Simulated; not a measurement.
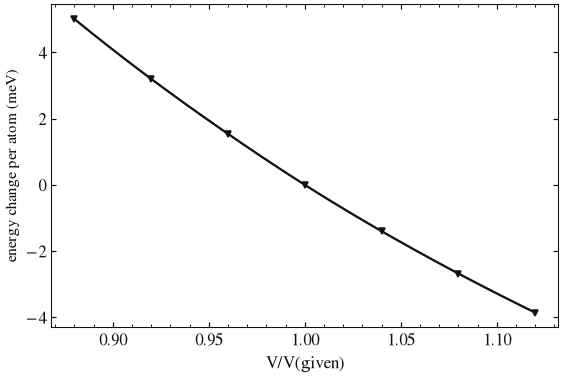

The picture above shows the energy change per atom against V/V(given) for Hg, space group Fm-3m (No. 225).

The given structure:
```
CELL_PARAMETERS angstrom
0.00000 4.25308 4.25308
4.25308 0.00000 4.25308
4.25308 4.25308 0.00000
ATOMIC_POSITIONS crystal
Hg 0.00000 0.00000 0.00000
```

Method: plane-wave DFT, scalar-relativistic PAW made under PBE with cores redone for the functional, no dispersion; the given relaxed cell is scaled uniformly, energy at zero smearing counts from the unscaled cell, pressure at the given Fermi-Dirac smearing is positive in compression. Level: BLYP, no spin polarisation.

- wave cutoff: 420 eV
- smearing width: 0.1 eV
- k mesh: 7×7×7

V(given) is 153.87 Å³/atom.

From this curve and the settings, what does the calculation give for the pressure at the same points?

The pressure falls from 0.05 GPa at V/V(given) 0.88 to 0.03 GPa at 1.12.

| V/V(given) | pressure (GPa) |
| --- | --- |
| 0.88 | 0.05 |
| 0.92 | 0.05 |
| 0.96 | 0.04 |
| 1.00 | 0.04 |
| 1.04 | 0.03 |
| 1.08 | 0.03 |
| 1.12 | 0.03 |

Note: no dispersion: the cell expands far past the measured one; the volumes run don't bracket the minimum of the energy, so any equilibrium value is extrapolated.

Time and hardware: 7 timed runs behind this (BLYP equation of state) took 1.1 to 1.6 s of wall time each (median 1.3 s), on 2 threads (processor not recorded). The program was a development build.
